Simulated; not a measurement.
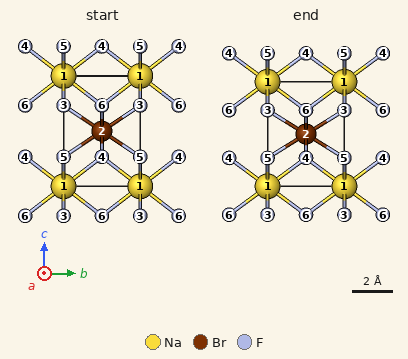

The structure of crystalline NaBrF4 (built on the NaHoF4-123 type type) before (left) and after (right) a relaxation, at one scale.

The picture is a ball-and-stick view of the cell of the calculation, seen along the a axis.

Level of theory: DFT, PBEsol, plane waves, PAW. (plane-wave cutoff 420 eV; k-point mesh 6 × 6 × 4; occupations fermi dirac; smearing width 0.03 eV; no spin polarisation; cell and atoms relaxed; force threshold 0.01 eV/Å; at most 120 steps)

**Describe what moved and what it gained.**

The energy falls by 16.8 meV per atom in 5 accepted moves (7 points after the start). Largest force component: 0.33 eV/Å at the start, under 0.0001 eV/Å at the end. Pressure: −3.27 GPa at the start and −0.02 GPa at the end. The SCF was repeated twice at an unchanged geometry on a basis and grid sized afresh for the cell, which shifted the energy by 1.5 meV per atom at most. The largest moves relative to the cell, 0.022 Å, are those of F3, F4, F5 and F6. F3 goes along −c. Na and Br stay in place. The volume changes by −4.8 %, with a = b 3.870 → 3.879 Å (+0.2 %), c 5.570 → 5.276 Å (−5.3 %). Some distances before and after: Br2–F3 2.329 → 2.284 Å, Na1–F3 2.441 → 2.411 Å. Bond angles that change, for instance: Na1–F4–Na1 104.9° → 107.1°. The space group stays P4/mmm (No. 123). Cost: 57 s on 2 threads of Intel(R) Xeon(R) Processor @ 2.50GHz (Skylake/Cascade Lake), with other jobs on the host, peak memory 0.4 GiB.
